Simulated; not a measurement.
Te₂Rh

Input

```
crystal:
  lattice:
    - [3.9038697985, 0.0, 0.0]
    - [-1.9519348993, 3.3808504186, 0.0]
    - [0.0, 0.0, 5.3297095982]
  atoms:
    - { symbol: Te, position: [0.3333333333, 0.6666666667, 0.7450918103] }
    - { symbol: Te, position: [0.6666666667, 0.3333333333, 0.2549081897] }
    - { symbol: Rh, position: [0.0, 0.0, 0.0] }
basis:
  ecutwfc: 420
kpoints:
  mp_grid: { grid: [12, 12, 8] }
hamiltonian:
  xc: pbe
scf:
  occupations: { method: gaussian, width: 0.1 }
output:
  forces: true
  stress: true
  eigenvalues: true
  write_density: true
  write_potential: true
  elf: true
  volumetric_format: npy
relax:
  adjacent_minimum: "off"
  f_tol: 0.01
  max_steps: 30
  cell: { stress_tol: 0.1, fix: [volume] }
```

Run with:

```sh
dft run input.yaml --threads 1 --pin off --max-ram 2560MiB --backend cpu --events-out ev --progress --plain --runs-dir out
```

Below, planes, directions and counts refer to the conventional cell (a = 3.92 Å, b = 3.92 Å, c = 5.28 Å, α = 90.00°, β = 90.00°, γ = 120.00°).

The fields are those of the relaxed geometry.

Space group P-3m1; a structure from a database of computed crystals, not necessarily the ambient phase; a generated structure, not necessarily the stable one; changed on purpose from its base cell (volume × 0.94, shape and atoms relaxed); computed pressure about 3 GPa in this cell; computed without spin polarisation.

These are results of DFT PBE, scalar-relativistic, plane waves, PAW, not measurements.

What will maps of the valence pseudo-density and electron localisation function show?

Answer. Te–Rh (2.65 Å): ρ is about 0.46 e/Å³ halfway; the ELF is about 0.50 at the midpoint.

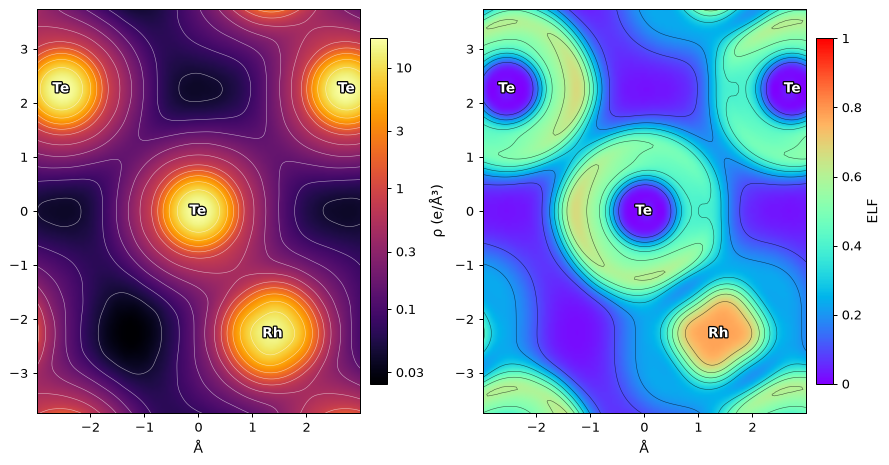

Computed valence pseudo-density and electron localisation function on the (110) plane of the conventional cell, in this order. 

Time and hardware: the PBE fixed-volume relaxation behind this (3 atoms in its input) took 84 s on one thread of Arm Neoverse V1, with a peak memory of 0.5 GiB. The host was shared with other jobs. The program was a development build.
